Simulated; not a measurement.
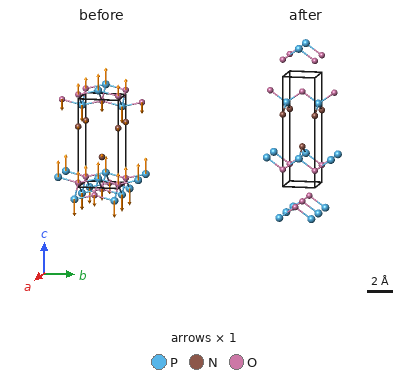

The structure of crystalline PNO (built on the AlClO-59 type type) before (left) and after (right) a relaxation, at one scale. The orange arrows give the displacements (the part carried along by the change of the cell is left out), at their true length.

The picture is a ball-and-stick view of the cell of the calculation, seen slightly off an axis.

Theory: DFT, PBEsol, plane waves, PAW. (plane-wave cutoff 420 eV; k-point mesh 8 × 6 × 4; occupations fermi dirac; smearing width 0.03 eV; no spin polarisation; cell and atoms relaxed; force threshold 0.01 eV/Å; at most 120 steps)

### Describe what moved and what it gained.

The largest moves relative to the cell, 1.44 Å, are those of P atoms. Largest moves by element: P 1.44 Å, O 0.98 Å, N 0.28 Å. The drawn cell changes as follows: a 2.947 → 2.725 Å (−7.5 %), b 3.395 → 2.722 Å (−19.8 %), c 7.436 → 9.263 Å (+24.6 %); the volume changes by −7.7 %. Among the contacts that change: P–P 2.726 → 5.169 Å, O–P 1.858 → 4.068 Å, P–P 3.395 → 2.722 Å, N–P 2.152 → 1.577 Å. New near contacts form, among them: N–P (2.15 → 1.58 Å). Near contacts open, among them: O–P (1.86 → 4.07 Å). Bond angles that change, for instance: P–O–P 152.9° → 109.4°, O–P–O 152.9° → 109.4°. The space group stays Pmmn (No. 59). Over 33 accepted moves (41 points after the start) the energy falls by 12.801 eV per cell of the calculation. The largest force component goes from 12 to 0.0019 eV/Å. The pressure goes from 5.13 to 0.02 GPa. The line search rejected the trial steps at points 23, 32 of the run, counted from 0. The SCF was repeated 6 times at an unchanged geometry on a basis and grid sized afresh for the cell, which shifted the energy by 31.6 meV per cell of the calculation at most. Cost: 2.2 min on 2 threads of Arm Neoverse V1, with other jobs on the host, peak memory 0.4 GiB.

Limits of the set-up: without a dispersion correction the spacing of layers or molecules that only dispersion holds together is unreliable.
